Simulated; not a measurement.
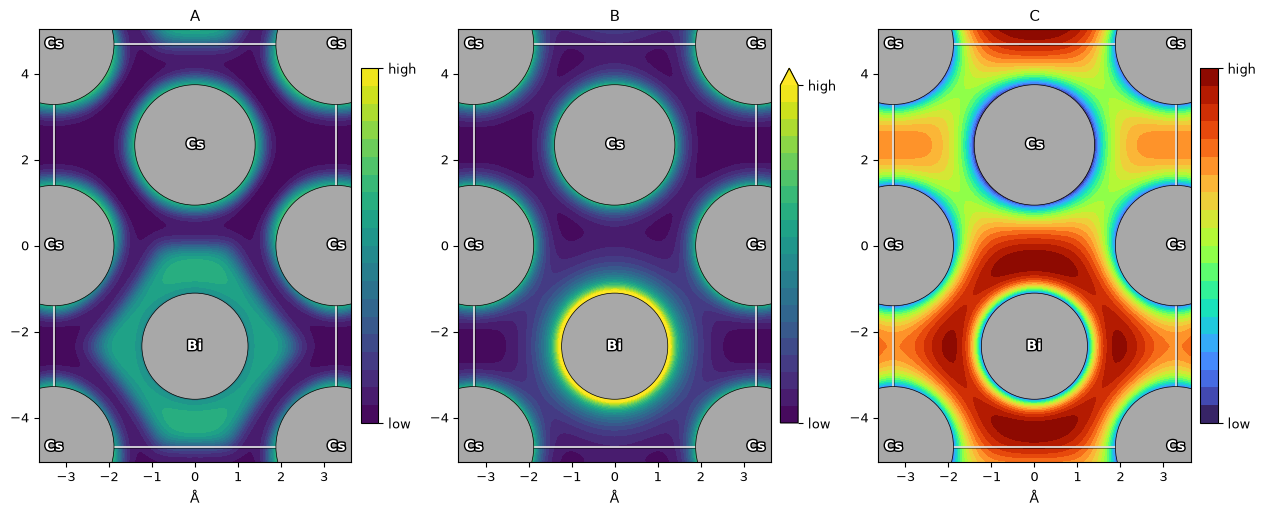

Cs3Bi: 3 fields on the (010) plane of the conventional cell, with unlabelled colour scales. Grey discs cover the atomic cores.

Space group I4/mmm; started from the cubic alkali pnictide (D0_3 / full Heusler) prototype, which need not be the ambient phase; changed on purpose from its base cell (biaxial xy strain -0.8%).

All numbers below come from an electronic-structure code, DFT, PBE, plane waves, PAW.

```
CELL_PARAMETERS angstrom
4.64232 -4.64232 0.00000
4.64232 4.64232 0.00000
0.00000 0.00000 9.36045
ATOMIC_POSITIONS crystal
Cs 0.00000 0.50000 0.25000
Cs 0.50000 0.00000 0.75000
Cs 0.50000 0.00000 0.25000
Cs 0.00000 0.50000 0.75000
Cs 0.50000 0.50000 0.00000
Cs 0.00000 0.00000 0.50000
Bi 0.00000 0.00000 0.00000
Bi 0.50000 0.50000 0.50000
```

**Which field does each panel show? The fields are: electron localisation function, electrostatic potential energy of an electron and valence pseudo-density.**

Panel A: electron localisation function. Panel B: valence pseudo-density. Panel C: electrostatic potential energy of an electron (low next to the atoms, rising into the space between them). From the grid: Cs–Bi (4.03 Å): ρ is about 0.07 e/Å³ halfway; the ELF peaks at about 0.55 in the valence shell of Bi, 1.5 Å from its nucleus, and drops to about 0.10 between the two atoms (no localised pair shows between them).

Timing: the PBE single point behind this (4 atoms in its input) needed 7.7 s (wall time) on 4 threads of Arm Neoverse N1, with a peak memory of 0.57 GiB. The command was `dft run input.yaml --threads 4 --pin off --max-ram 3686MiB --backend cpu --events-out ev --progress --plain --runs-dir out`. The host was shared, so the time is rough. The program was a development build.
